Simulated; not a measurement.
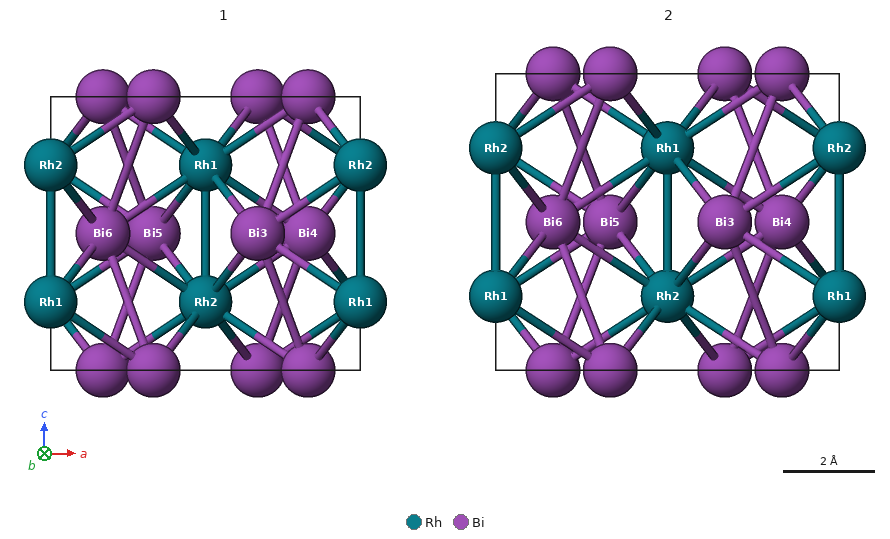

Two geometries of crystalline Bi₂Rh (a generated structure, set up in I4/mcm), drawn at one scale. One is the start of a relaxation, the other its converged end. Style: ball-and-stick. Shown: the conventional cell (2 times the calculation's cell), along the b axis. Lengths and directions refer to the drawn axes.

Level of theory: DFT, PAW plane waves, r2SCAN. Settings: plane-wave cutoff 500 eV; k-point mesh 5 × 5 × 5; occupations fermi dirac; smearing width 0.05 eV; no spin polarisation; cell and atoms relaxed; force threshold 0.03 eV/Å; at most 60 steps.

Q: Which of the two is the end point?

A: Structure 1 is the relaxed one. The start is a swapped structure. The largest moves relative to the cell, 0.020 Å, are those of Bi3, Bi4, Bi5 and Bi6. Bi4 goes along [−1 1 0]. Rh stays in place. The volume changes by −25.1 %, with a = b 7.561 → 6.814 Å (−9.9 %), c 6.524 → 6.021 Å (−7.7 %). Near-neighbour distances that change, for instance: Bi3–Bi5 3.717 → 3.393 Å, Bi3–Bi5 (another image) 3.565 → 3.252 Å, Rh1–Bi3 3.256 → 2.947 Å, Rh1–Rh2 3.262 → 3.010 Å. The space group stays I4/mcm (No. 140). After 5 accepted moves (6 points after the start) the energy has fallen by 472 meV per atom. Largest force component: 0.31 eV/Å at the start, 0.00061 eV/Å at the end. Pressure: −14.39 GPa at the start and 0.00 GPa at the end. At 1 point the geometry stayed and the basis and grid were re-selected for the new cell (energy shift of 0.7 meV per atom at most each time). The run took about 4 core-minutes on a shared host.
